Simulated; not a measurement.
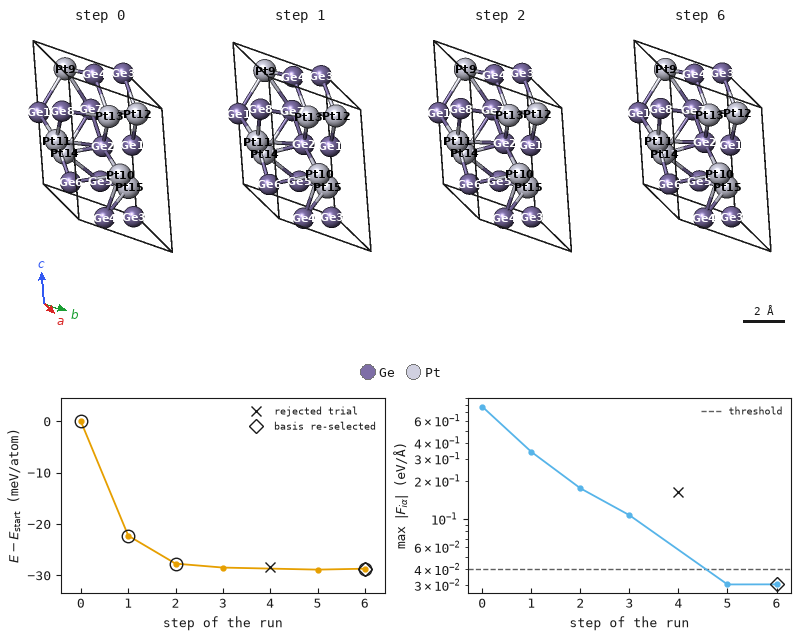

Frames of a relaxation of solid Ge8Pt7 (a generated structure, set up in P1) (coarse preliminary run), marked on the history of the run. Style: ball-and-stick. Shown: the cell of the calculation (origin shifted), slightly off an axis.

Case: 1 of 8 Pt atoms taken out at random.

Method: DFT PBEsol, scalar-relativistic, plane waves, PAW.

Input
```yaml
crystal:
  lattice:
    - [5.7392757543, -3.7013982077, 0.0]
    - [-5.7392757543, -3.7013982077, 0.0]
    - [0.0, 3.7013982077, -6.0924994964]
  atoms:
    - { symbol: Ge, position: [0.1791605009, 0.9914096179, 0.4119465288] }
    - { symbol: Ge, position: [0.67136864, 0.4884233614, 0.4100219153] }
    - { symbol: Ge, position: [0.2456046834, 0.9262527975, 0.9141660651] }
    - { symbol: Ge, position: [0.7424459328, 0.425840311, 0.9156859069] }
    - { symbol: Ge, position: [0.2644398502, 0.581723431, 0.0877889707] }
    - { symbol: Ge, position: [0.7642894135, 0.0730494504, 0.0878693759] }
    - { symbol: Ge, position: [0.3228040689, 0.5130959283, 0.5875667517] }
    - { symbol: Ge, position: [0.8292434385, 0.0127894701, 0.5870160759] }
    - { symbol: Pt, position: [0.2828314258, 0.2781764751, 0.8075936482] }
    - { symbol: Pt, position: [0.0270484581, 0.5272603631, 0.3075642568] }
    - { symbol: Pt, position: [0.5344961652, 0.0323273274, 0.3135398897] }
    - { symbol: Pt, position: [0.4689955423, 0.9660554543, 0.6954004768] }
    - { symbol: Pt, position: [0.9704539471, 0.4725631903, 0.6894367815] }
    - { symbol: Pt, position: [0.2187842683, 0.2246954346, 0.1919893467] }
    - { symbol: Pt, position: [0.7207056269, 0.7221419627, 0.1894400675] }
  symmetry: { detect: false }
basis:
  ecutwfc: 420
kpoints:
  mp_grid: { grid: [3, 3, 2], shift: [0.0, 0.0, 0.5] }
hamiltonian:
  xc: pbesol
scf:
  occupations: { method: gaussian, width: 0.1 }
  lower_state_search: "off"
output:
  forces: true
  stress: true
  eigenvalues: true
relax:
  adjacent_minimum: "off"
  f_tol: 0.04
  max_steps: 50
  cell: { stress_tol: 0.3 }
```

Launched with:
```bash
dft run input.yaml --threads 4 --pin off --max-ram 9216MiB --backend cpu --events-out ev --progress --plain --runs-dir out
```

> Describe the path.

Ge2 moves most relative to the cell: 0.22 Å roughly along [0 2 3]. By element the largest moves are Ge 0.22 Å, Pt 0.07 Å. The volume changes by −3.2 %, with a 6.829 → 6.679 Å (−2.2 %), b 6.829 → 6.677 Å (−2.2 %), c 7.129 → 7.140 Å (+0.2 %), γ 114.4° → 113.5°. Some distances before and after: Ge2–Ge7 3.034 → 2.711 Å, Ge2–Ge8 3.014 → 2.734 Å, Ge8–Pt12 2.704 → 2.532 Å, Ge7–Pt13 2.635 → 2.760 Å. Bond angles that change, for instance: Pt10–Ge2–Pt14 132.6° → 122.0°, Ge2–Pt14–Ge7 72.1° → 61.9°, Ge2–Pt15–Ge8 71.3° → 62.5°. The space group, which depends on the tolerance, stays P1 (No. 1). Over 4 accepted moves (6 points after the start) the energy falls by 28.7 meV per atom. Largest force component: 0.78 eV/Å at the start, 0.03 eV/Å at the end. Pressure: −2.45 GPa at the start and −0.02 GPa at the end. The line search rejected the trial step at point 4 of the run, counted from 0. At 1 point the geometry stayed and the basis and grid were re-selected for the new cell (energy shift of 0.2 meV per atom at most each time). Energy changes below include the shifts from bases selected anew. From step 0 to 1: Ge atoms move most (0.16 Å), volume −4.4 %, energy −22.2 meV per atom. From step 1 to 2: Pt12 moves most (0.03 Å), volume +1.7 %, energy −5.4 meV per atom. From step 2 to 6: Ge2 moves most (0.04 Å), volume −0.3 %, energy −1.0 meV per atom.

| step | E − E(0), meV/atom | largest force component, eV/Å | pressure, GPa | volume, Å³/atom | note |
| --- | --- | --- | --- | --- | --- |
| 0 | 0.00 | 0.7758 | -2.45 | 17.257 |  |
| 1 | -22.24 | 0.3405 | 2.62 | 16.494 |  |
| 2 | -27.69 | 0.1752 | -0.27 | 16.768 |  |
| 3 | -28.46 | 0.1073 | -0.06 | 16.726 |  |
| 4 | -28.28 | 0.1639 | -0.16 | 16.724 | rejected |
| 5 | -28.86 | 0.0304 | -0.02 | 16.712 |  |
| 6 | -28.68 | 0.0304 | -0.02 | 16.712 | same geometry, new basis |

Timing: the PBEsol cell relaxation behind this (15 atoms in its input) took 1.8 min on 4 threads of Arm Neoverse V1, with a peak memory of 1.1 GiB. The host was shared, so the time is rough. The program was a development build.
